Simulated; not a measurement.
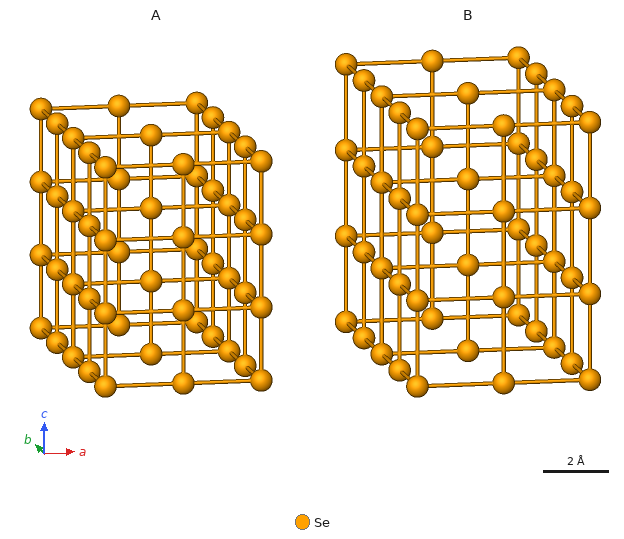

Two geometries of crystalline Se (a generated structure, set up in P4/mmm) (coarse preliminary run), drawn at one scale. One is the start of a relaxation, the other its converged end. A ball-and-stick model of the cell of the calculation, repeated 1 × 2 × 3 with one cell outlined, seen slightly off an axis.

Computed with an electronic-structure code, DFT PBE, scalar-relativistic, plane waves, PAW. Set-up: plane-wave cutoff 420 eV; k-point mesh 4 × 4 × 8; occupations gaussian; smearing width 0.1 eV; no spin polarisation; cell and atoms relaxed; force threshold 0.04 eV/Å; at most 70 steps.

Which one is relaxed?

Answer. Structure B is the relaxed one. After 6 accepted moves (8 points after the start) the energy has fallen by 3.052 eV per cell of the calculation. All forces vanish by symmetry, so only the cell relaxes. Pressure: 47.95 GPa at the start and 0.04 GPa at the end. The SCF was repeated twice at an unchanged geometry on a basis and grid sized afresh for the cell, which shifted the energy by 14.2 meV per cell of the calculation at most. The atoms keep their places relative to the cell (all moves are under 0.005 Å). Cell: a = b 4.939 → 5.465 Å (+10.6 %), c 2.307 → 2.712 Å (+17.6 %). Volume +43.9 %. Some distances before and after: Se–Se 2.307 → 2.712 Å, Se–Se 2.470 → 2.732 Å. The space group stays P4/mmm (No. 123).

Time and hardware: the PBE cell relaxation behind this (3 atoms in its input) took 25 s of wall time on one thread of Arm Neoverse V2, with a peak memory of 0.36 GiB. The command was `dft run input.yaml --threads 1 --pin off --max-ram 2560MiB --backend cpu --events-out ev --progress --plain --runs-dir out`. The host was shared with other jobs. The program was a development build.
